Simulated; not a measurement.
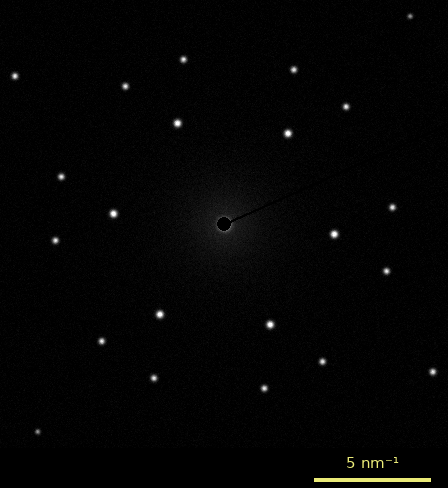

The pattern is a kinematic simulation for 200 kV electrons (no multiple scattering; isotropic B = 1 Å²).

Phase: W, space group Pm-3n (No. 223), a = 5.099 Å. Structure: the input geometry of an electronic-structure calculation (not necessarily at equilibrium).

> Determine the zone axis from the geometry of the pattern.

The spots form a hexagonal net with both shortest vectors at d = 3.61 Å, 60.0° apart. They index as -1 0 1 (itself too weak to see) and 0 -1 1 (itself too weak to see), so the zone axis is [111] (or an equivalent direction of <111>).

> Which reflections of this zone are missing, and why?

Reflections such as 0 1 -1, 1 -1 0, 1 0 -1 are allowed by the space group alone, but for these atoms absent or too weak to see.

Run time: the calculation behind this (8 atoms in its input) took 3.9 s of wall time on 4 threads of Intel Xeon Platinum 8259CL (Skylake/Cascade Lake), with a peak memory of 0.6 GiB. The host was shared with other jobs. The program was a development build.
